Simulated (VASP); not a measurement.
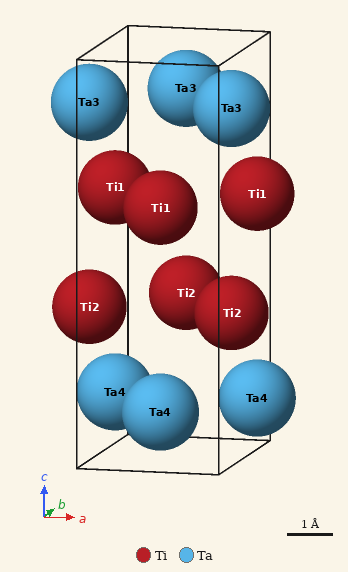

Starting structure of a crystal of TaTi (a generated structure, set up in Cmme). Style: spheres-only. Shown: the conventional cell (2 times the calculation's cell), slightly off an axis. Lengths and directions refer to the drawn axes.

The run lets cell and atoms move.

Level of theory: Kohn-Sham DFT of a periodic cell, PBE, VASP PAW PBE potentials, recommended (VASP).

The input:
```
PREC     = Normal         # precision mode
ENCUT    = 520            # plane-wave cutoff, eV
EDIFF    = 1E-4           # SCF threshold, eV
ISMEAR   = 0              # smearing method
SIGMA    = 0.15           # smearing width, eV
LREAL    = False          # projectors in reciprocal space
LASPH    = True           # aspherical terms in the spheres
NELM     = 60             # most SCF steps
ALGO     = Fast           # electronic algorithm
ISIF     = 3              # what is computed and relaxed
LWAVE    = False          # write WAVECAR
LCHARG   = False          # write CHGCAR
GGA      = PE             # functional
IBRION   = 2              # ionic algorithm
NSW      = 24             # ionic steps
EDIFFG   = -0.08          # ionic threshold
```

Run as
```bash
cat potpaw_PBE.64/Ti_sv/POTCAR potpaw_PBE.64/Ta_pv/POTCAR > POTCAR
mpirun -np 1 vasp_std > vasp.out
```

The structure:
```
CELL_PARAMETERS angstrom
1.63500 -2.31250 0.00000
1.63500 2.31250 0.00000
0.00000 0.00000 9.25000
ATOMIC_POSITIONS crystal
Ti 0.25000 0.75000 0.62500
Ti 0.75000 0.25000 0.37500
Ta 0.75000 0.25000 0.87500
Ta 0.25000 0.75000 0.12500
```

Predict the outcome.

Answer. After 5 geometry steps the energy has fallen by 14.9 meV per cell of the calculation. The largest force component goes from 0.24 to 0.078 eV/Å. Pressure: 2.68 GPa at the start and −0.27 GPa at the end. The largest moves relative to the cell, 0.012 Å, are those of Ta3 and Ta4. Ta3 goes along −c. By element the largest moves are Ta 0.012 Å, Ti 0.002 Å. The drawn cell changes as follows: a 3.270 → 3.298 Å (+0.9 %), b 4.625 → 4.641 Å (+0.3 %), c 9.250 → 9.309 Å (+0.6 %); the volume changes by +1.9 %. Some distances before and after: Ta3–Ta4 2.832 → 2.872 Å, Ta3–Ta3 3.270 → 3.298 Å, Ti1–Ti2 2.832 → 2.856 Å, Ta3–Ta3 (another image) 2.832 → 2.847 Å. The space group stays Cmme (No. 67). At step 1 the optimiser overshot: the energy rose above the start, and later steps came back. It ran on 1 thread of Intel(R) Xeon(R) Platinum 8259CL CPU @ 2.50GHz (Skylake/Cascade Lake), with other jobs on the host.

After the run, drawn alike:

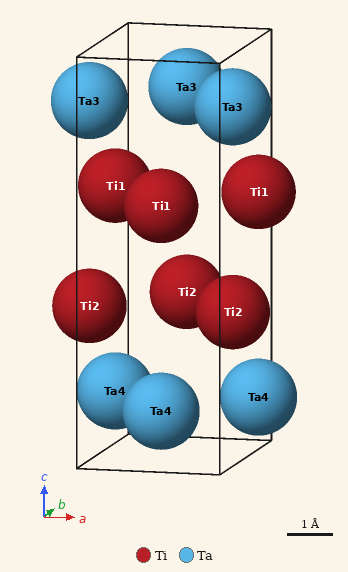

Timing: the PBE cell relaxation behind this (4 atoms in its input) took 2.7 min (wall time) on one MPI rank of Intel Xeon Platinum 8259CL (Skylake/Cascade Lake). The machine was shared with other jobs, which can slow a run.
